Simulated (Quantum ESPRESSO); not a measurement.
## Projected density-of-states run of TaO2 (part 2 of 2)

TaO2 (3 atoms in the cell); Kohn-Sham DFT of a periodic cell, PBE, DFT+U, GBRV 1.5 PBE, spin-polarised (Quantum ESPRESSO 7.5); cutoff 612.26 eV, 3×3×2 k-mesh, Gaussian smearing of 0.05 eV, collinear spins. The structure was built on a prototype by a generator; it need not be a known phase.

Output, continued:
```
   -57.6401 -24.6096 -24.1388 -24.0103  -6.9525  -6.3636   4.9635   6.4594
     7.0453   7.1502   8.4932   8.7395  11.7792  14.4452  15.3766  17.9820
    19.0172  19.7111  24.6578  24.9271  25.7148  28.7427

          k = 0.0000 0.3849-0.3099 (  1244 PWs)   bands (ev):

   -57.6399 -24.6089 -24.1400 -24.0099  -6.9405  -6.3575   4.6994   6.1412
     6.9193   7.7986   8.6477   8.9678  11.6185  14.4708  15.5215  17.8042
    18.9428  19.5467  22.6780  25.0654  26.9181  28.0103

          k = 0.3333 0.5774 0.0000 (  1266 PWs)   bands (ev):

   -57.6124 -24.5317 -24.5317 -24.0562  -6.4278  -6.4278   5.7897   5.7897
     6.1943   7.5982   7.5982   8.6105  13.8236  13.8236  15.0298  18.8583
    18.8583  23.9107  24.8877  24.8877  25.6708  27.5069

          k = 0.3333 0.5774-0.3099 (  1272 PWs)   bands (ev):

   -57.6139 -24.5310 -24.5310 -24.0575  -6.4282  -6.4282   5.7027   5.7027
     6.6114   7.8187   7.8187   8.0793  13.6024  13.6024  15.2215  19.2581
    19.2581  22.9729  24.1065  25.0863  25.0863  25.9630

 ------ SPIN DOWN ----------

          k = 0.0000 0.0000 0.0000 (  1237 PWs)   bands (ev):

   -57.3614 -23.8948 -23.4056 -23.4056  -8.0359  -6.1217   5.1795   6.7315
     6.7315   9.3317   9.3317   9.5061  14.7507  14.9968  14.9968  16.1060
    18.4672  18.4672  20.0554  25.6010  29.3541  30.0708

          k = 0.0000 0.0000-0.3099 (  1232 PWs)   bands (ev):

   -57.3558 -23.8977 -23.4057 -23.4057  -7.7717  -6.4509   6.1647   6.7878
     6.7878   7.7561   9.2169   9.2169  14.9636  14.9636  15.4888  17.2206
    18.6518  18.6518  19.6870  23.7553  30.9982  31.2992

          k = 0.0000 0.3849 0.0000 (  1264 PWs)   bands (ev):

   -57.3149 -24.1600 -23.7181 -23.5634  -6.9633  -6.3844   5.8373   6.5803
     7.1952   7.3559   8.6546   8.7751  13.5601  16.4755  17.0076  18.3492
    19.4187  20.1465  24.9311  25.3365  26.0220  29.0274

          k = 0.0000 0.3849-0.3099 (  1244 PWs)   bands (ev):

   -57.3147 -24.1592 -23.7186 -23.5631  -6.9493  -6.3769   5.5278   6.2507
     7.0829   8.0159   8.7979   8.9644  13.4796  16.5588  17.0307  18.1931
    19.3412  20.0705  22.8738  25.4828  27.2184  28.3186

          k = 0.3333 0.5774 0.0000 (  1266 PWs)   bands (ev):

   -57.2925 -24.0651 -24.0651 -23.6377  -6.4522  -6.4522   6.3271   6.4022
     6.4022   7.8981   7.8981   8.6018  15.7049  15.7049  16.0128  19.3273
    19.3273  24.3412  25.4149  25.4149  25.8542  27.7677

          k = 0.3333 0.5774-0.3099 (  1272 PWs)   bands (ev):

   -57.2946 -24.0650 -24.0650 -23.6390  -6.4478  -6.4478   6.4608   6.4608
     6.7366   7.9080   7.9080   8.0789  15.5676  15.5676  16.2316  19.6763
    19.6763  23.1208  24.5896  25.7776  25.7777  26.0902

     the Fermi energy is    13.4641 ev

!    total energy              =    -206.22605909 Ry
     estimated scf accuracy    <       0.00000003 Ry
     smearing contrib. (-TS)   =      -0.00032241 Ry
     internal energy E=F+TS    =    -206.22573668 Ry

     The total energy is F=E-TS. E is the sum of the following terms:
     one-electron contribution =     -60.48397531 Ry
     hartree contribution      =      42.87731051 Ry
     xc contribution           =     -56.89369664 Ry
     ewald contribution        =    -132.16106388 Ry
     Hubbard energy            =       0.43568864 Ry

     total magnetization       =     0.78 Bohr mag/cell
     absolute magnetization    =     0.91 Bohr mag/cell

     convergence has been achieved in  11 iterations

     negative rho (up, down):  4.940E-02 4.963E-02

     Forces acting on atoms (cartesian axes, Ry/au):

     atom    1 type  1   force =     0.00000000    0.00000000    0.00000000
     atom    2 type  2   force =    -0.00000000    0.00000000   -0.06032093
     atom    3 type  2   force =     0.00000000   -0.00000000    0.06032093

     Total force =     0.085307     Total SCF correction =     0.000058

     Computing stress (Cartesian axis) and pressure

     negative rho (up, down):  4.940E-02 4.963E-02
          total   stress  (Ry/bohr**3)                   (kbar)     P=       86.26
   0.00125501  -0.00000000   0.00000000          184.62       -0.00        0.00
  -0.00000000   0.00125501   0.00000000           -0.00      184.62        0.00
   0.00000000   0.00000000  -0.00075089            0.00        0.00     -110.46

=------------------------------------------------------------------------------=
   JOB DONE.
=------------------------------------------------------------------------------=
```

File projwfc.out:
```
This program is part of the open-source Quantum ESPRESSO suite
     for quantum simulation of materials; please cite
         "P. Giannozzi et al., J. Phys.:Condens. Matter 21 395502 (2009);
         "P. Giannozzi et al., J. Phys.:Condens. Matter 29 465901 (2017);
         "P. Giannozzi et al., J. Chem. Phys. 152 154105 (2020);
          URL
     in publications or presentations arising from this work. More details at

     ./tmp/pwscf.save/

     IMPORTANT: XC functional enforced from input :
     Exchange-correlation= PBE
                           (   1   4   3   4   0   0   0)
     Any further DFT definition will be discarded
     Please, verify this is what you really want

     G-vector sticks info
     --------------------
     sticks:   dense  smooth     PW     G-vecs:    dense   smooth      PW
     Sum         769     379    121                28267     9969    1737

     Using Slab Decomposition

     negative rho (up, down):  4.940E-02 4.963E-02

     Optimized tetrahedron method (read from file)
     [opt_tetra]  Optimized tetrahedron method is used.

     Calling projwave ....

  Problem Sizes
  natomwfc =           21
  nbnd     =           22
  nkstot   =           24
  npwx     =         1265
  nkb      =           51

     Atomic states used for projection
     (read from pseudopotential files):

     state #   1: atom   1 (Ta ), wfc  1 (l=0 m= 1)
     state #   2: atom   1 (Ta ), wfc  2 (l=1 m= 1)
     state #   3: atom   1 (Ta ), wfc  2 (l=1 m= 2)
     state #   4: atom   1 (Ta ), wfc  2 (l=1 m= 3)
     state #   5: atom   1 (Ta ), wfc  3 (l=2 m= 1)
     state #   6: atom   1 (Ta ), wfc  3 (l=2 m= 2)
     state #   7: atom   1 (Ta ), wfc  3 (l=2 m= 3)
     state #   8: atom   1 (Ta ), wfc  3 (l=2 m= 4)
     state #   9: atom   1 (Ta ), wfc  3 (l=2 m= 5)
     state #  10: atom   1 (Ta ), wfc  4 (l=0 m= 1)
     state #  11: atom   1 (Ta ), wfc  5 (l=1 m= 1)
     state #  12: atom   1 (Ta ), wfc  5 (l=1 m= 2)
     state #  13: atom   1 (Ta ), wfc  5 (l=1 m= 3)
     state #  14: atom   2 (O  ), wfc  1 (l=0 m= 1)
     state #  15: atom   2 (O  ), wfc  2 (l=1 m= 1)
     state #  16: atom   2 (O  ), wfc  2 (l=1 m= 2)
     state #  17: atom   2 (O  ), wfc  2 (l=1 m= 3)
     state #  18: atom   3 (O  ), wfc  1 (l=0 m= 1)
     state #  19: atom   3 (O  ), wfc  2 (l=1 m= 1)
     state #  20: atom   3 (O  ), wfc  2 (l=1 m= 2)
     state #  21: atom   3 (O  ), wfc  2 (l=1 m= 3)

[... projections at each k point ...]
Lowdin Charges:

     Atom #   1: total charge =  12.0972, s =  2.2755, p =  6.7935, d =  3.0283,
                 spin up      =   6.5192, s =  1.1444,
                 spin up      =   6.5192, p =  3.4053, pz=  1.1314, px=  1.1369, py=  1.1369,
                 spin up      =   6.5192, d =  1.9696, dz2=  0.2583, dxz=  0.4126, dyz=  0.4126, dx2-y2=  0.4431, dxy=  0.4431,
                 spin down    =   5.5780, s =  1.1311,
                 spin down    =   5.5780, p =  3.3882, pz=  1.1247, px=  1.1317, py=  1.1317,
                 spin down    =   5.5780, d =  1.0587, dz2=  0.1513, dxz=  0.2297, dyz=  0.2297, dx2-y2=  0.2240, dxy=  0.2240,
                 polarization =   0.9412, s =  0.0132, p =  0.0171, d =  0.9109,
     Atom #   2: total charge =   6.4080, s =  1.6367, p =  4.7713, d =  0.0000,
                 spin up      =   3.2158, s =  0.8189,
                 spin up      =   3.2158, p =  2.3969, pz=  0.7997, px=  0.7986, py=  0.7986,
                 spin up      =   3.2158, d =  0.0000, dz2=  0.0000, dxz=  0.0000, dyz=  0.0000, dx2-y2=  0.0000, dxy=  0.0000,
                 spin down    =   3.1922, s =  0.8179,
                 spin down    =   3.1922, p =  2.3744, pz=  0.7841, px=  0.7951, py=  0.7951,
                 spin down    =   3.1922, d =  0.0000, dz2=  0.0000, dxz=  0.0000, dyz=  0.0000, dx2-y2=  0.0000, dxy=  0.0000,
                 polarization =   0.0235, s =  0.0010, p =  0.0225, d =  0.0000,
     Atom #   3: total charge =   6.4080, s =  1.6367, p =  4.7713, d =  0.0000,
                 spin up      =   3.2158, s =  0.8189,
                 spin up      =   3.2158, p =  2.3969, pz=  0.7997, px=  0.7986, py=  0.7986,
                 spin up      =   3.2158, d =  0.0000, dz2=  0.0000, dxz=  0.0000, dyz=  0.0000, dx2-y2=  0.0000, dxy=  0.0000,
                 spin down    =   3.1922, s =  0.8179,
                 spin down    =   3.1922, p =  2.3744, pz=  0.7841, px=  0.7951, py=  0.7951,
                 spin down    =   3.1922, d =  0.0000, dz2=  0.0000, dxz=  0.0000, dyz=  0.0000, dx2-y2=  0.0000, dxy=  0.0000,
                 polarization =   0.0235, s =  0.0010, p =  0.0225, d =  0.0000,
     Spilling Parameter:   0.0035

=------------------------------------------------------------------------------=
   JOB DONE.
=------------------------------------------------------------------------------=
```

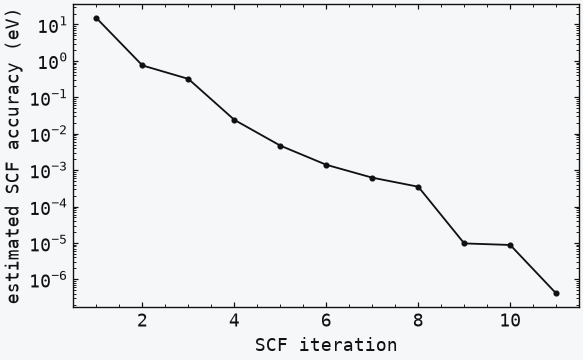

Figure 1. Convergence of the self-consistent field: estimated SCF accuracy against the iteration. The field takes 11 iterations in all.

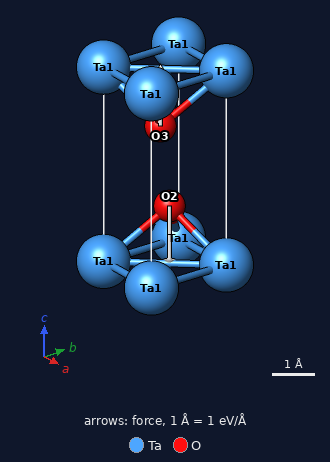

Figure 2. Forces on the atoms as white arrows (ball-and-stick view of the cell of the calculation, seen slightly off an axis; atoms are numbered from 1 in the order of the input). The largest act on O2, O3 (1.55 eV/Å). 

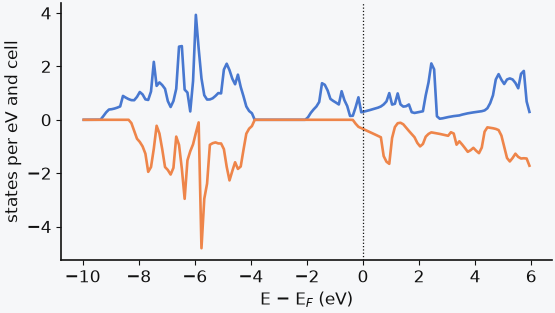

Figure 3. Density of states from the levels on the mesh of the run, whose fine structure reflects that mesh, with energies from the Fermi level of the run (spin down drawn downwards). At the top of the window the curve may fall because the computed bands end.

The run was set up as follows.

Input file:
```
&CONTROL
  calculation = 'scf'
  prefix = 'pwscf'
  outdir = './tmp'
  pseudo_dir = './pseudo'
  tprnfor = .true.
  tstress = .true.
  disk_io = 'low'
/
&SYSTEM
  ibrav = 0
  nat = 3
  ntyp = 2
  ecutwfc = 45
  ecutrho = 360
  nbnd = 22
  occupations = 'smearing'
  smearing = 'gaussian'
  degauss = 0.00367493
  nspin = 2
  starting_magnetization(1) = 0.0769
  starting_magnetization(2) = 0
/
&ELECTRONS
  conv_thr = 1.2d-07
  electron_maxstep = 100
  mixing_beta = 0.3
  mixing_ndim = 12
/
ATOMIC_SPECIES
Ta   180.9479 ta_pbe_v1.uspp.F.UPF
O     15.9990 o_pbe_v1.2.uspp.F.UPF
CELL_PARAMETERS angstrom
   2.9652037100    0.0000000000    0.0000000000
  -1.4826018500    2.5679417400    0.0000000000
   0.0000000000    0.0000000000    4.7834890000
ATOMIC_POSITIONS crystal
Ta     0.0000000000    0.0000000000    0.0000000000
O      0.3333333333    0.6666666667    0.2520000000
O      0.6666666667    0.3333333333    0.7480000000
K_POINTS automatic
3 3 2 0 0 0
HUBBARD {ortho-atomic}
U Ta-5d 6.0
```

File nscf.in:
```
&CONTROL
  calculation = 'nscf'
  prefix = 'pwscf'
  outdir = './tmp'
  pseudo_dir = './pseudo'
  disk_io = 'low'
/
&SYSTEM
  ibrav = 0
  nat = 3
  ntyp = 2
  ecutwfc = 45
  ecutrho = 360
  nbnd = 22
  occupations = 'tetrahedra_opt'
  nspin = 2
  starting_magnetization(1) = 0.0769
  starting_magnetization(2) = 0
/
&ELECTRONS
  conv_thr = 1d-08
  electron_maxstep = 100
  mixing_beta = 0.3
  mixing_ndim = 12
/
ATOMIC_SPECIES
Ta   180.9479 ta_pbe_v1.uspp.F.UPF
O     15.9990 o_pbe_v1.2.uspp.F.UPF
CELL_PARAMETERS angstrom
   2.9652037100    0.0000000000    0.0000000000
  -1.4826018500    2.5679417400    0.0000000000
   0.0000000000    0.0000000000    4.7834890000
ATOMIC_POSITIONS crystal
Ta     0.0000000000    0.0000000000    0.0000000000
O      0.3333333333    0.6666666667    0.2520000000
O      0.6666666667    0.3333333333    0.7480000000
K_POINTS automatic
5 5 3 0 0 0
HUBBARD {ortho-atomic}
U Ta-5d 6.0
```

File projwfc.in:
```
&PROJWFC
  prefix = 'pwscf'
  outdir = './tmp'
  filpdos = 'p'
  Emin = -2
  Emax = 23
  DeltaE = 0.05
/
```

Launch command:
```bash
OMP_NUM_THREADS=1 pw.x -in pw.in > pw.out
OMP_NUM_THREADS=1 pw.x -in nscf.in > nscf.out
OMP_NUM_THREADS=1 projwfc.x -in projwfc.in > projwfc.out
```

Results in brief:

```json
{"quantity": "outcome", "value": "converged"}
{"quantity": "space group (tolerance 0.01 Å)", "value": "P-3m1 (164)"}
{"quantity": "electrons treated", "value": "25"}
{"quantity": "free energy", "value": "−2805.8485 eV"}
{"quantity": "Fermi energy", "value": "13.464 eV"}
{"quantity": "gap on the k-point mesh", "value": "none (metallic)"}
{"quantity": "net moment of the cell", "value": "0.78 μB"}
{"quantity": "integrated absolute moment", "value": "0.91 μB"}
{"quantity": "pressure", "value": "8.63 GPa"}
{"quantity": "largest force (length of the vector)", "value": "1.551 eV/Å"}
{"quantity": "hardware", "value": "1 thread of Intel Xeon @ 2.70GHz, 189 GiB of memory available, shared host"}
{"quantity": "wall time", "value": "35 s"}
{"quantity": "peak memory", "value": "0.23 GiB"}
```

Notes on the run: negative rho. Points of doubt noted for this run: coarse mesh. Spin–orbit coupling is left out, which matters for Ta. The k-point mesh is coarse for a cell of this size, so the results may not be converged.
